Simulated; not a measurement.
Single-point calculation of Ti₆O (part 1 of 2)

The run: single-point calculation of Ti₆O (Pm-3m, 7 atoms in the cell). Method and program: DFT PBE, scalar-relativistic, plane waves, PAW, spin-polarised.

The structure was made by swapping elements on the sites of another compound; it need not be a known phase. It belongs to a series of runs on one base structure; here: anti-CaB6 type (Pm-3m, No. 221). Figures and captions count atoms from 1; the log counts them from 0 in places.

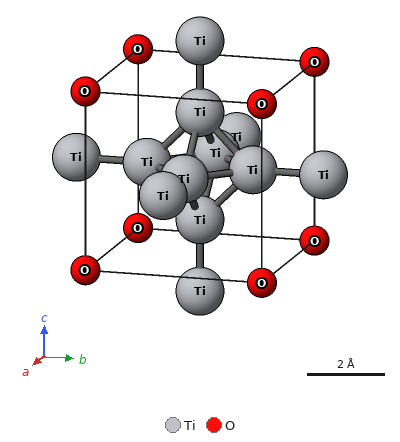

Figure 1. The structure as given in the input (ball-and-stick view of the cell of the calculation, seen slightly off an axis; bonded neighbours outside the cell are drawn too).

## Key numbers

```csv
quantity,value
outcome,converged
space group (tolerance 0.01 Å),Pm-3m (221)
electrons treated,78
free energy,−15532.6624 eV
Fermi energy,12.230 eV
gap on the k-point mesh,none (metallic)
net moment of the cell,0.00 μB
integrated absolute moment,0.00 μB
pressure,61.35 GPa
largest force (length of the vector),8.565 eV/Å
hardware,"1 thread of Arm Neoverse V2, 128 GiB of memory available, shared host"
wall time,28 s
peak memory,0.41 GiB
```

## Remarks

The program warns: starting moments were lost or changed. The cell is under a pressure of 61 GPa at this level, so it is not at its volume of zero pressure.

## Input file
```yaml
crystal:
  lattice:
    - [4.7907100999, 0.0, 0.0]
    - [0.0, 4.7907100999, 0.0]
    - [0.0, 0.0, 4.7907100999]
  atoms:
    - { symbol: Ti, position: [0.5, 0.5, 0.2], spin: 1.0 }
    - { symbol: Ti, position: [0.5, 0.5, 0.8], spin: 1.0 }
    - { symbol: Ti, position: [0.2, 0.5, 0.5], spin: 1.0 }
    - { symbol: Ti, position: [0.8, 0.5, 0.5], spin: 1.0 }
    - { symbol: Ti, position: [0.5, 0.2, 0.5], spin: 1.0 }
    - { symbol: Ti, position: [0.5, 0.8, 0.5], spin: 1.0 }
    - { symbol: O, position: [0.0, 0.0, 0.0] }
basis:
  ecutwfc: 420
kpoints:
  mp_grid: { grid: [4, 4, 4] }
hamiltonian:
  xc: pbe
scf:
  occupations: { method: gaussian, width: 0.1 }
  lower_state_search: "off"
output:
  forces: true
  stress: true
  eigenvalues: true
  populations: true
magnetization:
  spin_polarized: true
```

Run as:
```bash
dft run input.yaml --threads 1 --pin off --max-ram 2560MiB --backend cpu --events-out ev --progress --plain --runs-dir out
```

## What the program printed
```
Engine: dft, aarch64-unknown-linux-gnu
Pseudopotentials: kind: paw
Pseudopotential: Ti, paw, valence charge 12, recommended cutoff 420 eV (normal), Ti.paw
Pseudopotential: O, paw, valence charge 6, recommended cutoff 420 eV (normal), O.paw
Functional definition: PBE
  parameter kappa = 0.804
  parameter beta = 0.06672455060314922
  exchange = pbe_x(kappa = kappa, mu = beta*pi^2/3)
  correlation = pbe_c(beta = beta)
Crystal: 7 atoms, lattice volume = 109.951 Å³
Basis set: ecut = 420 eV, 2109 PW (Γ), exchange–correlation on 72×72×72 points (8 copies of the dense FFT grid, shifted against one another)
Bands: 51, of which v1, the nominal top of the filled ones, is band 39 counted from 1 (38 counted from 0)
Symmetry: 48 space group operations
Space group: Pm-3m (ITA 221), of the structure as read, at distance tolerance 4.8e-5 Å
Magnetic group: BNS 221.92 (UNI 1594), of the structure as read, at distance tolerance 4.8e-5 Å
k-points: 10 of 64
Non-local potential: Ti, projectors of the file, l = 0: 3, l = 1: 2, l = 2: 3, l = 3: 1
Non-local potential: O, projectors of the file, l = 0: 2, l = 1: 2, l = 2: 1
PAW form: soft (Blöchl's): semilocal exchange-correlation on the pseudo side does not see the compensation charge
PAW one-centre angular grid: Ti, 590 points (default); XC on 64 Gauss nodes
PAW one-centre angular grid: O, 110 points (default); XC on 64 Gauss nodes
Starting moments: Σ|m| = 6 μB on 6 of 7 sites
Initial wavefunctions: pseudopotential atomic-orbital guess
Functional: x = pbe(κ = 0.804, μ = 0.2195149727645171), c = pbe(β = 0.06672455060314922)
SCF iter   1: F=—  HF=-15610.367504 eV  |F-HF|=—  |Δ(HF+E_count)|=         —  Δρ=2.23e-1 (↑1.72e-1 ↓2.23e-1)  dr2=4.14e2  dr2_m=2.02e0  M=2.034 μB ∫|m|=2.034 μB  β_m=0.30  ethr=3.10e-3  ⟨swp⟩=5.6  Hψ=4381  notcnv=0
preconditioner: auto → Kerker (q_TF=auto, 2.577 Å⁻¹)  [metal: Δε(μ)=0.026 eV  Ē_g=4.938 eV  σ=0.100 eV  W_gap=0.14  n_scr=26 (ndim 8)  ℏωp=19.4 eV  f_vac=0.000  D(μ)=3.19/eV (n_scr^D=26)]
spin=Collinear: Kerker preconditioning applied to the charge; magnetization (m = ρ↑ − ρ↓) channel mixes plain (no charge-response kernel on spin).
SCF iter   2: F=—  HF=-15553.884433 eV  |F-HF|=—  |Δ(HF+E_count)|=    5.65e1  Δρ=1.51e-1 (↑1.22e-1 ↓1.51e-1)  dr2=2.46e2  dr2_m=9.30e-1  M=2.300 μB ∫|m|=2.300 μB  β_m=0.30  ethr=3.10e-3  ⟨swp⟩=6.0  Hψ=3785  notcnv=0  defer=68
SCF iter   3: F=—  HF=-15599.856918 eV  |F-HF|=—  |Δ(HF+E_count)|=    4.60e1  Δρ=2.42e-1 (↑2.42e-1 ↓2.22e-1)  dr2=2.00e2  dr2_m=1.03e0  M=1.345 μB ∫|m|=1.345 μB  β_m=0.30  ethr=3.10e-3  ⟨swp⟩=8.0  Hψ=6778  notcnv=0  defer=63
SCF iter   4: F=—  HF=-15544.387259 eV  |F-HF|=—  |Δ(HF+E_count)|=    5.55e1  Δρ=1.13e-1 (↑1.13e-1 ↓1.08e-1)  dr2=5.10e1  dr2_m=3.71e-1  M=1.715 μB ∫|m|=1.715 μB  β_m=0.30  ethr=3.10e-3  ⟨swp⟩=5.3  Hψ=3057  notcnv=0  defer=64
SCF iter   5: F=—  HF=-15536.257121 eV  |F-HF|=—  |Δ(HF+E_count)|=    8.13e0  Δρ=8.98e-2 (↑8.76e-2 ↓8.98e-2)  dr2=6.61e1  dr2_m=3.38e-1  M=0.947 μB ∫|m|=1.077 μB  β_m=0.30  ethr=3.10e-3  ⟨swp⟩=6.8  Hψ=2762  notcnv=0  defer=54
SCF iter   6: F=—  HF=-15535.724266 eV  |F-HF|=—  |Δ(HF+E_count)|=   5.33e-1  Δρ=9.12e-2 (↑9.05e-2 ↓9.12e-2)  dr2=5.32e1  dr2_m=2.16e-1  M=0.689 μB ∫|m|=0.928 μB  β_m=0.30  ethr=3.10e-3  ⟨swp⟩=3.2  Hψ=1707  notcnv=0  defer=51
SCF iter   7: F=—  HF=-15533.853929 eV  |F-HF|=—  |Δ(HF+E_count)|=    1.87e0  Δρ=3.86e-2 (↑3.86e-2 ↓3.25e-2)  dr2=1.01e1  dr2_m=9.68e-2  M=0.982 μB ∫|m|=0.982 μB  β_m=0.30  ethr=3.10e-3  ⟨swp⟩=5.4  Hψ=3219  notcnv=0  defer=43
SCF iter   8: F=—  HF=-15535.246549 eV  |F-HF|=—  |Δ(HF+E_count)|=    1.39e0  Δρ=5.47e-2 (↑5.47e-2 ↓4.90e-2)  dr2=1.89e1  dr2_m=8.44e-2  M=0.728 μB ∫|m|=0.728 μB  β_m=0.30  ethr=3.10e-3  ⟨swp⟩=2.6  Hψ=1695  notcnv=0  defer=46
SCF iter   9: F=—  HF=-15532.747485 eV  |F-HF|=—  |Δ(HF+E_count)|=    2.50e0  Δρ=2.00e-2 (↑1.76e-2 ↓2.00e-2)  dr2=1.42e0  dr2_m=3.22e-2  M=0.751 μB ∫|m|=0.759 μB  β_m=0.30  ethr=3.10e-3  ⟨swp⟩=4.2  Hψ=1867  notcnv=0  defer=46
SCF iter  10: F=—  HF=-15533.124502 eV  |F-HF|=—  |Δ(HF+E_count)|=   3.77e-1  Δρ=2.74e-2 (↑2.74e-2 ↓2.45e-2)  dr2=4.96e0  dr2_m=2.62e-2  M=0.654 μB ∫|m|=0.655 μB  β_m=0.30  ethr=1.82e-3  ⟨swp⟩=3.6  Hψ=1816  notcnv=0  defer=39
SCF iter  11: F=—  HF=-15532.690709 eV  |F-HF|=—  |Δ(HF+E_count)|=   4.34e-1  Δρ=8.76e-3 (↑8.76e-3 ↓7.15e-3)  dr2=4.96e-1  dr2_m=1.47e-2  M=0.592 μB ∫|m|=0.605 μB  β_m=0.30  ethr=1.82e-3  ⟨swp⟩=2.4  Hψ=1434  notcnv=0  defer=39
SCF iter  12: F=—  HF=-15532.710306 eV  |F-HF|=—  |Δ(HF+E_count)|=   1.96e-2  Δρ=1.01e-2 (↑1.01e-2 ↓8.70e-3)  dr2=7.13e-1  dr2_m=1.04e-2  M=0.534 μB ∫|m|=0.545 μB  β_m=0.30  ethr=6.36e-4  ⟨swp⟩=1.4  Hψ=1155  notcnv=0  defer=38
Mixer restart at iter 12: flushing history
spin-set hold released at iteration 12 (site moments contracting): the magnetisation degrees of freedom join the quasi-Newton model from the next iteration; the mixer history was flushed
SCF iter  13: F=—  HF=-15532.666463 eV  |F-HF|=—  |Δ(HF+E_count)|=   4.38e-2  Δρ=6.67e-3 (↑5.53e-3 ↓6.67e-3)  dr2=9.82e-2  dr2_m=6.17e-3  M=0.527 μB ∫|m|=0.527 μB  β_m=0.27  ethr=6.36e-4  ⟨swp⟩=3.0  Hψ=1466  notcnv=0  defer=38
SCF iter  14: F=—  HF=-15532.660557 eV  |F-HF|=—  |Δ(HF+E_count)|=   5.91e-3  Δρ=3.15e-3 (↑3.15e-3 ↓2.83e-3)  dr2=4.01e-2  dr2_m=5.10e-3  M=0.492 μB ∫|m|=0.493 μB  β_m=0.24  ethr=1.26e-4  ⟨swp⟩=2.0  Hψ=1498  notcnv=0  defer=38
SCF iter  15: F=—  HF=-15532.659889 eV  |F-HF|=—  |Δ(HF+E_count)|=   6.68e-4  Δρ=2.55e-3 (↑2.24e-3 ↓2.55e-3)  dr2=1.16e-2  dr2_m=2.69e-3  M=0.419 μB ∫|m|=0.420 μB  β_m=0.47  ethr=5.14e-5  ⟨swp⟩=1.1  Hψ=1001  notcnv=0  defer=38
SCF iter  16: F=—  HF=-15532.661418 eV  |F-HF|=—  |Δ(HF+E_count)|=   1.53e-3  Δρ=7.88e-4 (↑5.94e-4 ↓7.88e-4)  dr2=7.30e-4  dr2_m=3.70e-4  M=0.243 μB ∫|m|=0.243 μB  β_m=0.74  ethr=1.49e-5  ⟨swp⟩=2.1  Hψ=1260  notcnv=0  defer=38
SCF iter  17: F=—  HF=-15532.662145 eV  |F-HF|=—  |Δ(HF+E_count)|=   7.27e-4  Δρ=4.01e-4 (↑3.85e-4 ↓4.01e-4)  dr2=2.44e-4  dr2_m=1.33e-4  M=0.158 μB ∫|m|=0.159 μB  β_m=0.87  ethr=9.36e-7  ⟨swp⟩=2.1  Hψ=1290  notcnv=0  defer=38
SCF iter  18: F=—  HF=-15532.662428 eV  |F-HF|=—  |Δ(HF+E_count)|=   2.83e-4  Δρ=2.48e-4 (↑2.48e-4 ↓2.47e-4)  dr2=2.52e-4  dr2_m=3.56e-5  M=0.082 μB ∫|m|=0.083 μB  β_m=0.93  ethr=3.12e-7  ⟨swp⟩=3.0  Hψ=1863  notcnv=0  defer=38
SCF iter  19: F=—  HF=-15532.662500 eV  |F-HF|=—  |Δ(HF+E_count)|=   7.18e-5  Δρ=1.04e-4 (↑1.04e-4 ↓5.38e-5)  dr2=9.46e-6  dr2_m=4.88e-6  M=0.019 μB ∫|m|=0.020 μB  β_m=0.97  ethr=3.12e-7  ⟨swp⟩=2.0  Hψ=1252  notcnv=0  defer=38
SCF iter  20: F=—  HF=-15532.662412 eV  |F-HF|=—  |Δ(HF+E_count)|=   8.83e-5  Δρ=4.84e-5 (↑4.84e-5 ↓4.66e-5)  dr2=2.01e-6  dr2_m=1.76e-6  M=0.008 μB ∫|m|=0.010 μB  β_m=0.98  ethr=1.21e-8  ⟨swp⟩=2.5  Hψ=1783  notcnv=0  defer=38
SCF iter  21: F=—  HF=-15532.662413 eV  |F-HF|=—  |Δ(HF+E_count)|=   1.77e-6  Δρ=2.84e-5 (↑2.53e-5 ↓2.84e-5)  dr2=4.62e-7  dr2_m=6.27e-7  M=0.005 μB ∫|m|=0.006 μB  β_m=0.99  ethr=2.57e-9  ⟨swp⟩=2.9  Hψ=1852  notcnv=0  defer=38
SCF iter  22: F=—  HF=-15532.662414 eV  |F-HF|=—  |Δ(HF+E_count)|=   8.52e-7  Δρ=1.17e-5 (↑1.05e-5 ↓1.17e-5)  dr2=5.95e-8  dr2_m=1.08e-7  M=0.002 μB ∫|m|=0.002 μB  β_m=1.00  ethr=1.28e-10  ⟨swp⟩=13.1  Hψ=5690  notcnv=0
iter 23 did not close the SCF: its close was put off for a magnetic moment that had not settled (scf_convergence_deferred on its scf_iter line)
SCF iter  23: F=-15532.662414 eV  HF=-15532.662414 eV  |F-HF|=4.48e-8  |Δ(HF+E_count)|=   1.99e-7  Δρ=6.55e-6 (↑2.52e-6 ↓6.55e-6)  dr2=8.36e-8  dr2_m=8.55e-9  M=-0.000 μB ∫|m|=0.001 μB  β_m=1.00  ethr=7.63e-11  ⟨swp⟩=5.2  Hψ=3200  notcnv=0
iter 24 did not close the SCF: its close was put off for a magnetic moment that had not settled (scf_convergence_deferred on its scf_iter line)
SCF iter  24: F=-15532.662414 eV  HF=-15532.662414 eV  |F-HF|=5.73e-8  |Δ(HF+E_count)|=   2.41e-8  Δρ=3.69e-6 (↑3.69e-6 ↓2.86e-6)  dr2=6.60e-8  dr2_m=4.52e-10  M=-0.000 μB ∫|m|=0.000 μB  β_m=0.92  ethr=7.63e-11  ⟨swp⟩=2.0  Hψ=2726  notcnv=0
iter 25 did not close the SCF: its close was put off for a magnetic moment that had not settled (scf_convergence_deferred on its scf_iter line)
SCF iter  25: F=-15532.662414 eV  HF=-15532.662414 eV  |F-HF|=4.71e-10  |Δ(HF+E_count)|=  6.89e-10  Δρ=8.46e-7 (↑8.46e-7 ↓6.19e-7)  dr2=2.09e-9  dr2_m=1.63e-10  M=-0.000 μB ∫|m|=0.000 μB  β_m=0.96  ethr=7.63e-11  ⟨swp⟩=2.0  Hψ=2330  notcnv=0
SCF iter  26: F=-15532.662414 eV  HF=-15532.662414 eV  |F-HF|=2.00e-11  |Δ(HF+E_count)|=  8.69e-10  Δρ=2.77e-7 (↑2.77e-7 ↓1.78e-7)  dr2=2.75e-10  dr2_m=1.63e-11  M=-0.000 μB ∫|m|=0.000 μB  ethr=2.68e-12  ⟨swp⟩=1.0  Hψ=2276  notcnv=0
WARN: the starting moments were not kept: the SCF closed with an absolute magnetisation of 4.3e-5 μB, where they sum to 6 μB in size (6 sites). That is at most 0.1 of that sum. Measured as dr2_m measures the in/out step, that magnetisation stands 1.4e-10 eV from none, at or under the dr2_threshold of 1.0e-7 eV: it is no larger than a step whose dr2_m would equal this threshold. The system may hold no moment; this SCF shows only that its start led to no more than that. To try another start: raise the starting moments (crystal.atoms[].spin, magnetization.per_species, magnetization.initial_magnetization, or on a non-collinear deck that types none of these the spinor_matrix: blocks that start its atoms; where the total moment is fixed, keep their sum and leave initial_magnetization as it is; typed ones take the place of any that the run laid by itself, positive ones on a crystal's lanthanoids without a Hubbard term where scf.initial_density.shell_occupations: [] is typed) or, if the notice of its spin-set hold's release reads "site moments contracting" or "site moments show no strong build", lengthen the hold (scf.mixing.spin_hold: { on: { confirm: 4 } }). Each may lead to a state that holds a moment. A second SCF, from the converged charge density, with the starting moments and any scf.initial_density.shell_occupations laid on it anew, would have followed, and was not run: the deck does not ask for one (magnetization.retry_lost_moments is false, the default). To let it run, set magnetization.retry_lost_moments: true and run the deck again, where that key's refused combinations let it; where memory then withholds it, that run's warning says so.
SCF 1 converged in 26 iterations: F = -15532.662414 eV  dr2 = 2.75e-10
  greatest PAW one-centre occupation: 1.001 electrons in one spin orbital (limit 2), on the Ti atom at site 1 (counted from 0), in its partial waves of l = 1
```
